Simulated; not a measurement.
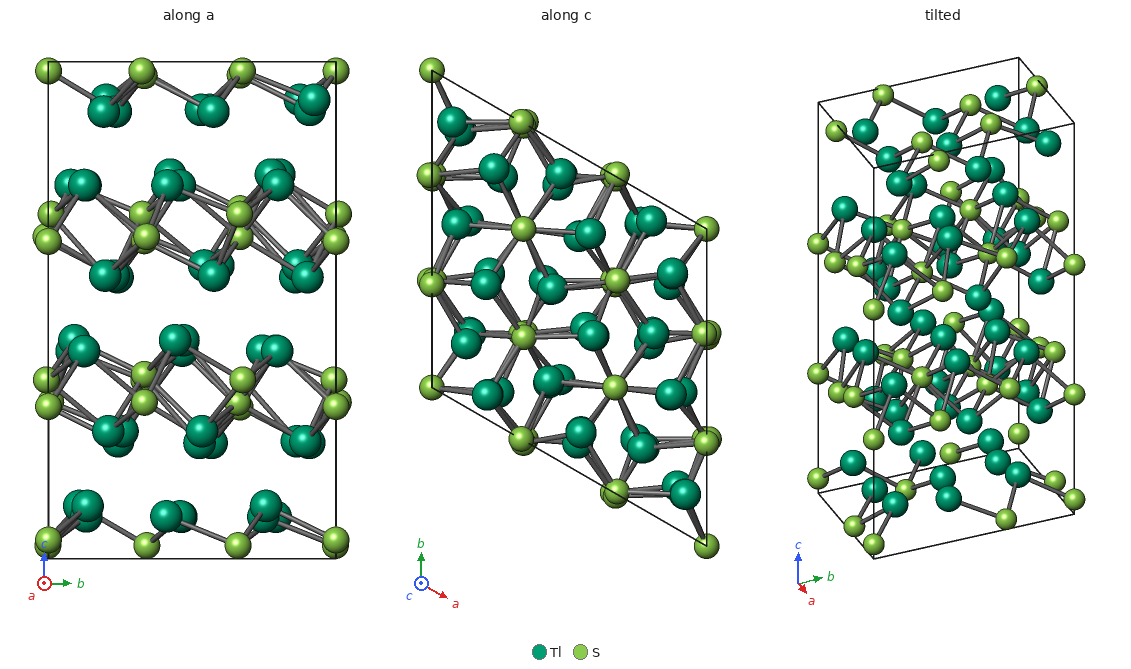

Ball-and-stick model, viewed along the a axis, along the c axis and slightly off an axis. One conventional unit cell is framed, with atoms on its boundary repeated.

Contacts drawn as bonds: S–Tl up to 3.25 Å (cut-off distances).

The composition is Tl₂S.

> How is S coordinated?

Each S has six Tl.

> Give the coordination environment of Tl.

Three S in a trigonal pyramidal arrangement.

> What kind of network do the bonds form?

The contacts within bonding distance build Tl2S layers parallel to (001).

It goes back to a structure as deposited in the Crystallography Open Database. Earlier steps of the study may have refined or changed the cell and positions. It went into a calculation with the program.

The run behind this (27 atoms in its input) took 2.4 min of wall time on 4 threads of Arm Neoverse N1, with a peak memory of 4.4 GiB. The host was shared with other jobs. The program was a development build.
